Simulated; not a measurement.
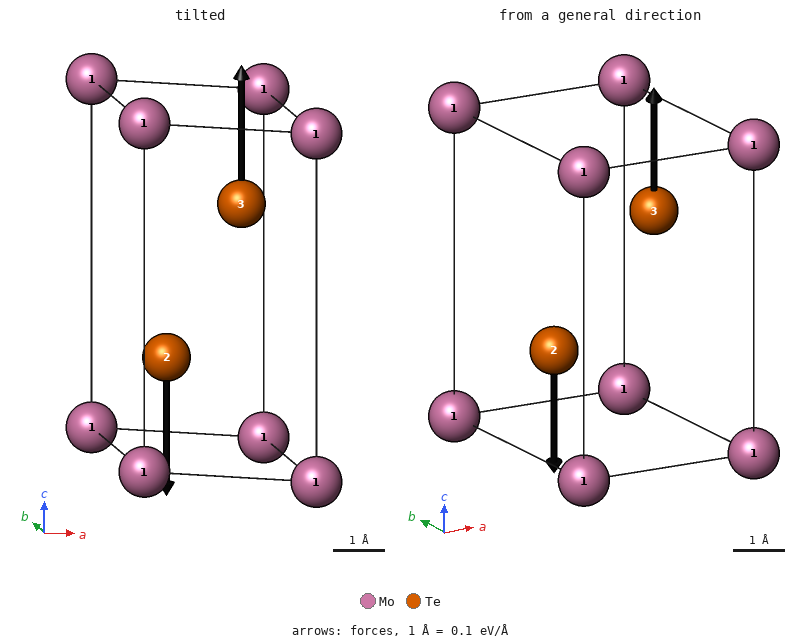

Crystal structure, spheres-only style, seen slightly off an axis and from a general direction. The parallelepiped is the simulation cell. The arrows are the computed forces on the atoms.

System: Te$_{2}$Mo. Level of theory: DFT, PBE0, plane waves, PAW. Settings were an energy cutoff of 420 eV, a 6×6×4 mesh of k-points, Fermi-Dirac smearing of 0.02 eV, no spin polarisation.

**Are the atoms in equilibrium?**

No. The atoms still feel forces of up to about 0.24 eV/Å, far above a usual threshold of 0.01 to 0.03 eV/Å.

**Which atom is pushed hardest?**

Te2 and Te3, about 0.24 eV/Å.

The model was built from a structure type filled with these elements by a generator (whether the compound takes this form wasn't checked). Earlier steps of the study may have refined or changed the cell and positions. It went into a calculation with the program.

Cost: the PBE0 single point behind this (3 atoms in its input) took 64 s of wall time on 2 threads of Arm Neoverse V1, with a peak memory of 1.7 GiB. The host was shared, and the program was a development build.
